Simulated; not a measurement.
BaTiO3

Input file:

```
crystal:
  lattice:
    - [3.8742736248, 0.0, 0.0]
    - [0.0, 3.8742736248, 0.0]
    - [0.0, 0.0, 3.8742736248]
  atoms:
    - { symbol: Ba, position: [0.0, 0.0, 0.0] }
    - { symbol: Ti, position: [0.5, 0.5, 0.5] }
    - { symbol: O, position: [0.5, 0.5, 0.0] }
    - { symbol: O, position: [0.5, 0.0, 0.5] }
    - { symbol: O, position: [0.0, 0.5, 0.5] }
kpoints:
  mp_grid: { grid: [6, 6, 6] }
  band_path:
    path: [[0.0, 0.0, 0.0], [0.0, 0.5, 0.0], [0.5, 0.5, 0.0], [0.5, 0.5, 0.5]]
    npoints: 1
hamiltonian:
  xc: r2scan
scf:
  occupations: { method: fixed }
  n_extra_bands: 10
magnetization:
  noncollinear: true
  spin_orbit: true
output:
  forces: true
  stress: true
  eigenvalues: true
  write_density: true
  write_potential: true
  elf: true
  volumetric_format: npy
```

Below, planes, directions and counts refer to the conventional cell (a = 3.87 Å, b = 3.87 Å, c = 3.87 Å, α = 90.00°, β = 90.00°, γ = 90.00°).

Space group Pm-3m; started from the cubic perovskite prototype, which need not be the ambient phase; changed on purpose from its base cell (hydrostatic strain -3.0%); computed pressure about 20 GPa in this cell.

All numbers below come from DFT, r2SCAN with spin-orbit coupling, plane waves, PAW.

### Predict the valence pseudo-density and electron localisation function between the atoms.

Ti–O (1.94 Å): the density is about 0.73 e/Å³ at the midpoint; the ELF peaks at about 0.85 in the valence shell of O, 0.6 Å from its nucleus, and is about 0.20 at the midpoint: no shared electron pair shows on this line.
Ba–O (2.74 Å): the density is about 0.23 e/Å³ at the midpoint; the ELF is about 0.15 at the midpoint: a closed-shell, largely ionic contact.

### Does the calculation give a band gap?

It is gapped, with a Kohn–Sham gap of 2.3 eV at the computed k-points, an upper bound to the gap of this method.

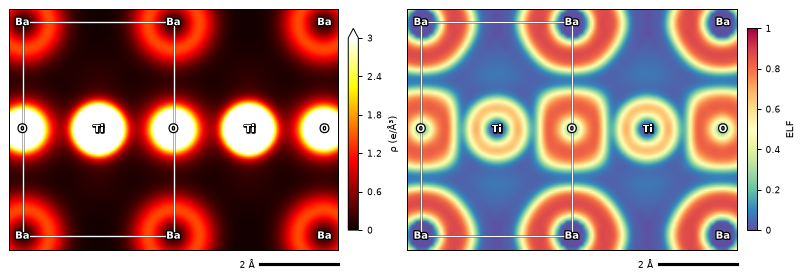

Computed valence pseudo-density and electron localisation function on the (101) plane of the conventional cell, in this order. 

The density is the valence pseudo-density of a PAW calculation; it isn't the true density close to the nuclei.

Time and hardware: the run behind this (5 atoms in its input) took 25 s of wall time on one NVIDIA H100 GPU, with 2 threads of AMD EPYC 7R13 (Zen 3). The host was shared, so the time is rough. The program was a development build.
